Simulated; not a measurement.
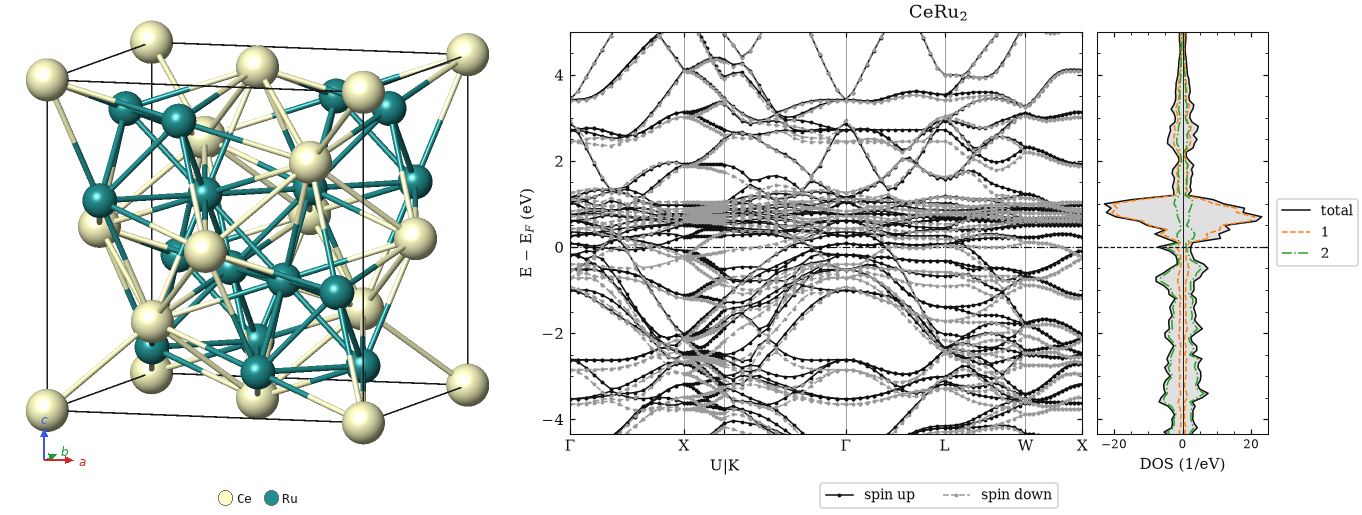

Band structure and density of states, beside the structure. Energies are counted from the Fermi level. The partial curves are projected on Löwdin-orthogonalised atomic shells. Spin-down states are drawn negative.

Calculation on CeRu2, space group Fd-3m (No. 227), 6 atoms in the cell, MgCu2 type.

Level of theory: DFT r2SCAN, scalar-relativistic, plane waves, PAW, spin-polarised, 6×6×6 k mesh, 500 eV cutoff.

Q: The numbered curves are projections. Which is which? The candidates: Ce, Ru.

A: 1 is Ce; 2 is Ru.

Q: Metal, semiconductor or insulator?

A: A metal: bands cross the Fermi level along this path.

The run may have settled in a state above the lowest, so this need not be the ground state.

The run behind this (6 atoms in its input, 2 SCF iterations) needed 50 s of wall time on 4 threads of Arm Neoverse V2, with a peak memory of 1.3 GiB. The host was shared, and the program was a development build.
